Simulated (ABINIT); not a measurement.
# CuO: single-point calculation

The run: single-point calculation of CuO (P1, 4 atoms in the cell). Method and program: Kohn-Sham DFT of a periodic cell, PBE, SPMS NC PBE v1.0, no spin polarisation (ABINIT 10.8.3).

The structure was built on a prototype by a generator; it need not be a known phase.

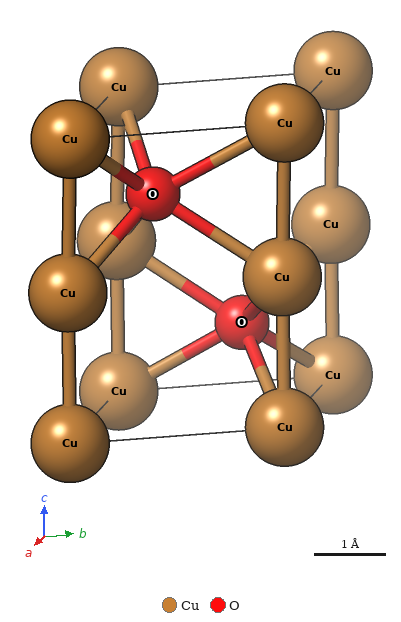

**Figure 1.** The structure as given in the input (ball-and-stick view of the cell of the calculation, seen slightly off an axis). An atom can appear more than once, as a periodic image.

### Input file
```
# Pseudopotentials
pp_dirpath "./"
pseudos "29_Cu_19_1.7_1.9_pbe_n_v1.0.psp8, 08_O_6_1.2_1.4_pbe_n_v1.0.psp8"

# Structure
acell 3.1795331 3.1795331028 4.43149073 Angstrom
rprim
     1.0000000000     0.0000000000     0.0000000000
    -0.4999999996     0.8660254040     0.0000000000
     0.0000000000     0.0000000000     1.0000000000
ntypat 2
znucl 29 8
natom 4
typat 1 1 2 2
xcart
     0.0241056302     0.0373134433     0.0193966349
    -0.0573651362    -0.0139715454     2.1882878484
     0.0077278552     1.8195583562     1.1089185143
     1.5718594196     0.8754877630     3.3052539499 Angstrom
chkprim 0
chksymtnons 0
tolsym 1.0e-6

# Plane-wave basis
ecut 40.0

# k points
kptopt 1
ngkpt 2 2 1
nshiftk 1
shiftk 0.0 0.0 0.0

# Exchange and correlation
ixc 11

# Bands and occupations
nband 30
occopt 4
tsmear 0.00367493

# SCF cycle
nstep 100
tolvrs 1.0e-10

# Output
iomode 3
prtwf 0
prtden 0
prteig 0
prtebands 0
enunit 1
```

Run as:
```bash
mpirun --bind-to none -np 4 abinit run.abi > log 2>&1
```

### Output
```
.Version 10.8.3 of ABINIT
 Symmetries : space group P1 (#  1); Bravais aP (primitive triclinic)
================================================================================
 Values of the parameters that define the memory need of the present run
     intxc =       0    ionmov =       0      iscf =       7    lmnmax =       6
     lnmax =       6     mgfft =      48  mpssoang =       3    mqgrid =    3001
     natom =       4  nloc_mem =       1    nspden =       1   nspinor =       1
    nsppol =       1      nsym =       1    n1xccc =    2501    ntypat =       2
    occopt =       4   xclevel =       2
       mpw =        1579          nfft =       62208          nkpt =           4
================================================================================
================================================================================

--------------------------------------------------------------------------------
------------- Echo of variables that govern the present computation ------------
--------------------------------------------------------------------------------
 -outvars: echo values of preprocessed input variables --------
            acell      6.0084467673E+00  6.0084467725E+00  8.3743038092E+00 Bohr
              amu      6.35460000E+01  1.59994000E+01
          chkprim           0
      chksymtnons           0
             ecut      4.00000000E+01 Hartree
           enunit           1
              ixc          11
         kptrlatt        2    0    0      0    2    0      0    0    1
          kptrlen      8.37430381E+00
            natom           4
            nband          30
            ngfft          36      36      48
             nkpt           4
            nstep         100
             nsym           1
           ntypat           2
           occopt           4
           prtden           0
        prtebands           0
           prteig           0
            prtwf           0
            rprim      1.0000000000E+00  0.0000000000E+00  0.0000000000E+00
                      -4.9999999960E-01  8.6602540400E-01  0.0000000000E+00
                       0.0000000000E+00  0.0000000000E+00  1.0000000000E+00
          spgroup           1
           tolsym      1.00000000E-06
           tolvrs      1.00000000E-10
           tsmear      3.67493000E-03 Hartree
            typat      1  1  2  2
           xangst      2.4105630200E-02  3.7313443300E-02  1.9396634900E-02
                      -5.7365136200E-02 -1.3971545400E-02  2.1882878484E+00
                       7.7278552000E-03  1.8195583562E+00  1.1089185143E+00
                       1.5718594196E+00  8.7548776300E-01  3.3052539499E+00
            xcart      4.5553039170E-02  7.0512188652E-02  3.6654327725E-02
                      -1.0840439659E-01 -2.6402394362E-02  4.1352647181E+00
                       1.4603529869E-02  3.4384669633E+00  2.0955522880E+00
                       2.9703838115E+00  1.6544320987E+00  6.2460247419E+00
             xred      1.4356999998E-02  1.3550999994E-02  4.3769999943E-03
                      -2.0579000008E-02 -5.0740000087E-03  4.9380399999E-01
                       3.3283200004E-01  6.6080300002E-01  2.5023600000E-01
                       6.5334200003E-01  3.1794800002E-01  7.4585600000E-01
            znucl       29.00000    8.00000

================================================================================

 chkinp: Checking input parameters for consistency.

================================================================================
== DATASET  1 ==================================================================

--- !DatasetInfo
iteration_state: {dtset: 1, }
dimensions: {natom: 4, nkpt: 4, mband: 30, nsppol: 1, nspinor: 1, nspden: 1, mpw: 1579, }
cutoff_energies: {ecut:  40.0, pawecutdg:  -1.0, }
electrons: {nelect:   5.00000000E+01, charge:   0.00000000E+00, occopt:   4.00000000E+00, tsmear:   3.67493000E-03, }
meta: {optdriver: 0, ionmov: 0, optcell: 0, iscf: 7, paral_kgb: 0, }
...

 Exchange-correlation functional for the present dataset will be:
  GGA: Perdew-Burke-Ernzerhof functional - ixc=11
  J.P.Perdew, K.Burke, M.Ernzerhof, PRL 77, 3865 (1996)

 Real(R)+Recip(G) space primitive vectors, cartesian coordinates (Bohr,Bohr^-1):
 R(1)=  6.0084468  0.0000000  0.0000000  G(1)=  0.1664324  0.0960898  0.0000000
 R(2)= -3.0042234  5.2034675  0.0000000  G(2)=  0.0000000  0.1921795  0.0000000
 R(3)=  0.0000000  0.0000000  8.3743038  G(3)=  0.0000000  0.0000000  0.1194129
 Unit cell volume ucvol=  2.6182058E+02 bohr^3
 Angles (23,13,12)=  9.00000000E+01  9.00000000E+01  1.20000000E+02 degrees

 getcut: wavevector=  0.0000  0.0000  0.0000  ngfft=  36  36  48
         ecut(hartree)=     40.000   => boxcut(ratio)=   2.01325

--- Pseudopotential description ------------------------------------------------
- pspini: atom type   1  psp file is ./29_Cu_19_1.7_1.9_pbe_n_v1.0.psp8
    8   11    2    4       600   0.00000      pspcod,pspxc,lmax,lloc,mmax,r2well
    5.99000000000000    3.50000000000000    0.00000000000000   rchrg,fchrg,qchrg
     nproj     2     2     2
     extension_switch     1

- pspini: atom type   2  psp file is ./08_O_6_1.2_1.4_pbe_n_v1.0.psp8
    8   11    2    4       600   0.00000      pspcod,pspxc,lmax,lloc,mmax,r2well
    5.99000000000000    4.00000000000000    0.00000000000000   rchrg,fchrg,qchrg
     nproj     2     2     1
     extension_switch     1

   3.97752341E+03                                ecore*ucvol(ha*bohr**3)
--------------------------------------------------------------------------------

================================================================================

--- !BeginCycle
iteration_state: {dtset: 1, }
solver: {iscf: 7, nstep: 100, nline: 4, wfoptalg: 0, }
tolerances: {tolvrs: 1.00E-10, }
...

     iter   Etot(hartree)      deltaE(h)  residm     vres2
 ETOT  1  -395.84852394091    -3.958E+02 3.705E-01 5.411E+03
 ETOT  2  -393.87997347355     1.969E+00 2.957E-02 1.751E+04
 ETOT  3  -397.82818557113    -3.948E+00 5.673E-02 1.003E+03
 ETOT  4  -397.98728611557    -1.591E-01 5.514E-03 3.337E+02
 ETOT  5  -398.04235296307    -5.507E-02 6.647E-03 1.109E+02
 ETOT  6  -398.05517028297    -1.282E-02 3.107E-03 6.842E+01
 ETOT  7  -398.06713245123    -1.196E-02 1.066E-03 6.774E+00
 ETOT  8  -398.06851416735    -1.382E-03 6.437E-04 1.330E+00
 ETOT  9  -398.06876297561    -2.488E-04 2.140E-04 2.399E-01
 ETOT 10  -398.06885028274    -8.731E-05 1.324E-04 4.815E-03
 ETOT 11  -398.06885014849     1.343E-07 4.081E-05 9.958E-03
 ETOT 12  -398.06885337735    -3.229E-06 2.474E-05 5.624E-04
 ETOT 13  -398.06885351067    -1.333E-07 7.326E-06 4.263E-04
 ETOT 14  -398.06885359370    -8.302E-08 4.663E-06 5.976E-05
 ETOT 15  -398.06885360081    -7.118E-09 1.339E-06 1.477E-05
 ETOT 16  -398.06885360207    -1.257E-09 8.963E-07 1.079E-05
 ETOT 17  -398.06885360464    -2.569E-09 2.524E-07 1.879E-07
 ETOT 18  -398.06885360467    -3.303E-11 1.757E-07 1.017E-07
 ETOT 19  -398.06885360474    -7.185E-11 4.900E-08 8.578E-09
 ETOT 20  -398.06885360475    -2.672E-12 3.476E-08 6.459E-09
 ETOT 21  -398.06885360475     1.762E-12 9.674E-09 1.667E-09
 ETOT 22  -398.06885360475    -3.922E-12 6.931E-09 1.787E-10
 ETOT 23  -398.06885360475    -1.137E-13 1.928E-09 3.818E-10
 ETOT 24  -398.06885360475     3.126E-12 1.387E-09 1.588E-11

 At SCF step   24       vres2   =  1.59E-11 < tolvrs=  1.00E-10 =>converged.

 Cartesian components of stress tensor (hartree/bohr^3)
  sigma(1 1)=  4.33120892E-04  sigma(3 2)=  9.43966421E-06
  sigma(2 2)=  3.68648968E-04  sigma(3 1)=  1.55151760E-05
  sigma(3 3)= -1.49107025E-03  sigma(2 1)=  2.48482773E-05

--- !ResultsGS
iteration_state: {dtset: 1, }
comment   : Summary of ground state results
lattice_vectors:
- [  6.0084468,   0.0000000,   0.0000000, ]
- [ -3.0042234,   5.2034675,   0.0000000, ]
- [  0.0000000,   0.0000000,   8.3743038, ]
lattice_lengths: [   6.00845,    6.00845,    8.37430, ]
lattice_angles: [ 90.000,  90.000, 120.000, ] # degrees, (23, 13, 12)
lattice_volume:   2.6182058E+02
convergence: {deltae:  3.126E-12, res2:  1.588E-11, residm:  1.387E-09, diffor: null, }
etotal    :  -3.98068854E+02
entropy   :   0.00000000E+00
fermie    :   2.10022487E-01
cartesian_stress_tensor: # hartree/bohr^3
- [  4.33120892E-04,   2.48482773E-05,   1.55151760E-05, ]
- [  2.48482773E-05,   3.68648968E-04,   9.43966421E-06, ]
- [  1.55151760E-05,   9.43966421E-06,  -1.49107025E-03, ]
pressure_GPa:   6.7600E+00
xred      :
- [  1.4357E-02,   1.3551E-02,   4.3770E-03, Cu]
- [ -2.0579E-02,  -5.0740E-03,   4.9380E-01, Cu]
- [  3.3283E-01,   6.6080E-01,   2.5024E-01,  O]
- [  6.5334E-01,   3.1795E-01,   7.4586E-01,  O]
cartesian_forces: # hartree/bohr
- [  1.00826744E-02,  -1.17108150E-03,  -2.11975091E-02, ]
- [ -6.34718114E-03,  -1.18835900E-02,   2.06886497E-02, ]
- [ -1.12425433E-04,   8.50367203E-03,  -8.57003316E-04, ]
- [ -3.62306787E-03,   4.55099943E-03,   1.36586271E-03, ]
force_length_stats: {min:   5.97526548E-03, max:   2.46885934E-02, mean:   1.56784542E-02, }
...

 Integrated electronic density in atomic spheres:
 ------------------------------------------------
 Atom  Sphere_radius  Integrated_density
    1        2.00000         17.29736741
    2        2.00000         17.29063275
    3        2.00000          6.10933522
    4        2.00000          6.09003285
================================================================================

 ----iterations are completed or convergence reached----

 Mean square residual over all n,k,spin=   12.211E-12; max=  13.865E-10
 reduced coordinates (array xred) for    4 atoms
       0.014356999998      0.013550999994      0.004376999994
      -0.020579000008     -0.005074000009      0.493803999992
       0.332832000037      0.660803000020      0.250235999997
       0.653342000028      0.317948000019      0.745855999997
 rms dE/dt=  7.8339E-02; max dE/dt=  1.7746E-01; dE/dt below (all hartree)
    1      -0.060592144356      0.036396104321      0.177459817403
    2       0.038125768326      0.042779338063     -0.173307602271
    3       0.000664570547     -0.044574519143      0.007122242105
    4       0.021758078755     -0.034553669648     -0.011492713352

 cartesian coordinates (angstrom) at end:
    1      0.02410563020000     0.03731344330000     0.01939663490000
    2     -0.05736513620000    -0.01397154540000     2.18828784840000
    3      0.00772785520000     1.81955835620000     1.10891851430000
    4      1.57185941960000     0.87548776300000     3.30525394990000

 cartesian forces (hartree/bohr) at end:
    1      0.01008267444499    -0.00117108150143    -0.02119750912751
    2     -0.00634718114104    -0.01188358996233     0.02068864973013
    3     -0.00011242543292     0.00850367203336    -0.00085700331597
    4     -0.00362306787103     0.00455099943040     0.00136586271335
 frms,max,avg= 1.0290190E-02 2.1197509E-02   1.819E-06 -1.220E-06  6.516E-06 h/b

 cartesian forces (eV/Angstrom) at end:
    1      0.51847196600374    -0.06021943202762    -1.09001974542381
    2     -0.32638517714038    -0.61107876531838     1.06385314313804
    3     -0.00578114820162     0.43727639739269    -0.04406888237103
    4     -0.18630564066173     0.23402179995331     0.07023548465680
 frms,max,avg= 5.2914285E-01 1.0900197E+00   9.356E-05 -6.273E-05  3.350E-04 e/A
 length scales=  6.008446767259  6.008446772550  8.374303809199 bohr
              =  3.179533100000  3.179533102800  4.431490730000 angstroms
 Fermi (or HOMO) energy (eV) =   5.71500   Average Vxc (eV)= -12.64899
 Eigenvalues (   eV  ) for nkpt=   4  k points:
 kpt#   1, nband= 30, wtk=  0.25000, kpt=  0.0000  0.0000  0.0000 (reduced coord)
-107.04322 -106.97807  -64.61935  -64.48128  -64.43348  -64.41613  -64.38286  -64.31581
 -13.99675  -12.39111   -1.29344   -0.25854   -0.13924    0.91348    2.20360    2.26210
   2.62734    2.76179    2.95743    2.98878    3.78380    3.81644    3.91533    5.15840
   5.79511    5.83060    6.56317   10.18053   16.58505   17.18512
 prteigrs : prtvol=0 or 1, do not print more k-points.

--- !EnergyTerms
iteration_state     : {dtset: 1, }
comment             : Components of total free energy in Hartree
kinetic             :  1.79461888279753E+02
hartree             :  1.23570921531816E+02
xc                  : -5.16549064608815E+01
Ewald energy        : -2.49959509994943E+02
psp_core            :  1.51917905308738E+01
local_psp           : -2.99227663520453E+02
non_local_psp       : -1.15450448029930E+02
internal            : -3.98067927663766E+02
'-kT*entropy'       : -9.25940980726985E-04
total_energy        : -3.98068853604747E+02
total_energy_eV     : -1.08320053279336E+04
band_energy         : -4.35639397270287E+01
...

 Cartesian components of stress tensor (hartree/bohr^3)
  sigma(1 1)=  4.33120892E-04  sigma(3 2)=  9.43966421E-06
  sigma(2 2)=  3.68648968E-04  sigma(3 1)=  1.55151760E-05
  sigma(3 3)= -1.49107025E-03  sigma(2 1)=  2.48482773E-05

-Cartesian components of stress tensor (GPa)         [Pressure=  6.7600E+00 GPa]
- sigma(1 1)=  1.27428566E+01  sigma(3 2)=  2.77724509E-01
- sigma(2 2)=  1.08460271E+01  sigma(3 1)=  4.56472237E-01
- sigma(3 3)= -4.38688014E+01  sigma(2 1)=  7.31061559E-01

== END DATASET(S) ==============================================================
================================================================================

 -outvars: echo values of variables after computation  --------
            acell      6.0084467673E+00  6.0084467725E+00  8.3743038092E+00 Bohr
           etotal     -3.9806885360E+02
            fcart      1.0082674445E-02 -1.1710815014E-03 -2.1197509128E-02
                      -6.3471811410E-03 -1.1883589962E-02  2.0688649730E-02
                      -1.1242543292E-04  8.5036720334E-03 -8.5700331597E-04
                      -3.6230678710E-03  4.5509994304E-03  1.3658627133E-03
            rprim      1.0000000000E+00  0.0000000000E+00  0.0000000000E+00
                      -4.9999999960E-01  8.6602540400E-01  0.0000000000E+00
                       0.0000000000E+00  0.0000000000E+00  1.0000000000E+00
           strten      4.3312089214E-04  3.6864896847E-04 -1.4910702541E-03
                       9.4396642063E-06  1.5515175987E-05  2.4848277330E-05
           xangst      2.4105630200E-02  3.7313443300E-02  1.9396634900E-02
                      -5.7365136200E-02 -1.3971545400E-02  2.1882878484E+00
                       7.7278552000E-03  1.8195583562E+00  1.1089185143E+00
                       1.5718594196E+00  8.7548776300E-01  3.3052539499E+00
             xred      1.4356999998E-02  1.3550999994E-02  4.3769999943E-03
                      -2.0579000008E-02 -5.0740000087E-03  4.9380399999E-01
                       3.3283200004E-01  6.6080300002E-01  2.5023600000E-01
                       6.5334200003E-01  3.1794800002E-01  7.4585600000E-01
 Calculation completed.
```

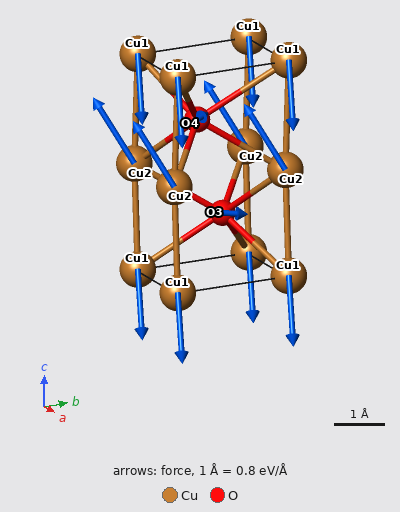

**Figure 2.** Forces on the atoms as blue arrows (ball-and-stick view of the cell of the calculation, seen slightly off an axis; atoms are numbered from 1 in the order of the input). The largest act on Cu2 (1.27 eV/Å); Cu1 (1.21 eV/Å); O3 (0.44 eV/Å). 

### Summary

| quantity | value |
| --- | --- |
| outcome | converged |
| space group (tolerance 0.01 Å) | P1 (1) |
| electrons treated | 50 |
| free energy | −10832.0053 eV |
| Fermi energy | 5.715 eV |
| gap on the k-point mesh | none (metallic) |
| pressure | 6.76 GPa |
| largest force (length of the vector) | 1.270 eV/Å |
| hardware | 4 threads of Arm Neoverse V2, 24 GiB of memory available, shared host |
| wall time | 5 s (CPU time 20 s) |
| peak memory | 0.28 GiB |

### Remarks

The run has no spin polarisation, so a magnetic state may lie lower. The k-point mesh may be coarse for a cell of this size, so the results may not be converged.
